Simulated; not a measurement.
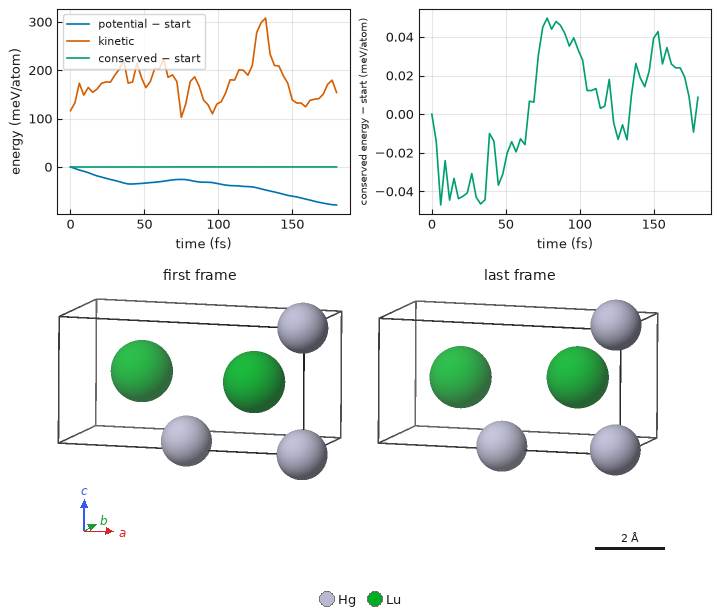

Molecular dynamics of a 4-atom cell of LuHg, 180 fs long. A spheres-only model of the simulation cell, seen slightly off an axis.

The calculation used DFT, PAW plane waves, PBE. Settings: plane-wave cutoff 420 eV; k-point mesh 2 × 4 × 4; Fermi-Dirac smearing 0.1 eV; Langevin thermostat and barostat (NPT); set temperature 1200 K; time step 3 fs; target pressure 0 GPa.

Check the integration.

The conserved quantity stays between −0.047 and 0.05 meV per atom of its start. A straight-line fit has a slope that amounts to +0.061 meV per atom over 180 fs (under 0.1 % of the mean kinetic energy), and the ripple about it is under 0.1 % of the kinetic energy's fluctuation. With a drift under 2 % and a ripple under 7 %, the integration is accurate. Over the second half the temperature averages 1362 K (spread ±384 K). The potential energy still changes at the end, so equilibrium isn't shown. The pressure hasn't settled at its target of 0.0 GPa. The potential energy in the second half lies on average 52.3 meV per atom below the first frame. The mean pressure there is 2.4 GPa. The volume ends −4.1 % from the start.

Limits of the set-up: the k-point mesh may be coarse for a cell with partly filled bands.

Timing: the run behind this (4 atoms in its input) took 2.5 min of wall time on 2 threads (processor not recorded). The command was `dft run input.yaml --threads 2 --pin off --max-ram 2560MiB --backend cpu --events-out ev --progress --plain --runs-dir out`. The program was a development build.
